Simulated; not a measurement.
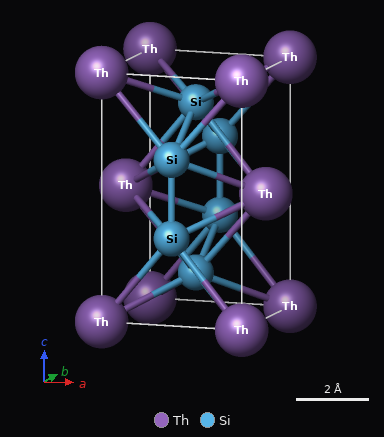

Shown here is a ball-and-stick view of the crystal, taken slightly off an axis. The conventional unit cell is outlined; an atom on or near a face, edge or corner is repeated at each equivalent position.

Cell constants: a = 4.18 Å, b = 4.11 Å, c = 7.12 Å, α = 90.00°, β = 90.00°, γ = 90.00°.

**Work out the formula from the picture.**

ThSi₂. The cell holds 2 Th, 4 Si, counting shared atoms by their share.

**Lattice type?**

Base-centred orthorhombic.

**State the space group and its number.**

Amm2 (No. 38), with Th on 2a, Si on 2b and Si on 2b.

**How do the bonded atoms link up through the crystal?**

The bonds build a three-dimensional framework.

The initial geometry was a structure type known for this compound. The cell was then strained or its atoms displaced on purpose. A calculation with the program used it as input.

At this level of theory the cell isn't at rest (force components up to 1.3 eV/Å), so its distances can differ from those at equilibrium, the more so the softer the solid.

Timing: the r2SCAN single point behind this (3 atoms in its input) took 15 s on 4 threads of Arm Neoverse V1, with a peak memory of 0.62 GiB. Launch command: `dft run input.yaml --threads 4 --pin off --max-ram 8192MiB --backend cpu --events-out ev --progress --plain --runs-dir out`. The host was shared, and the program was a development build.
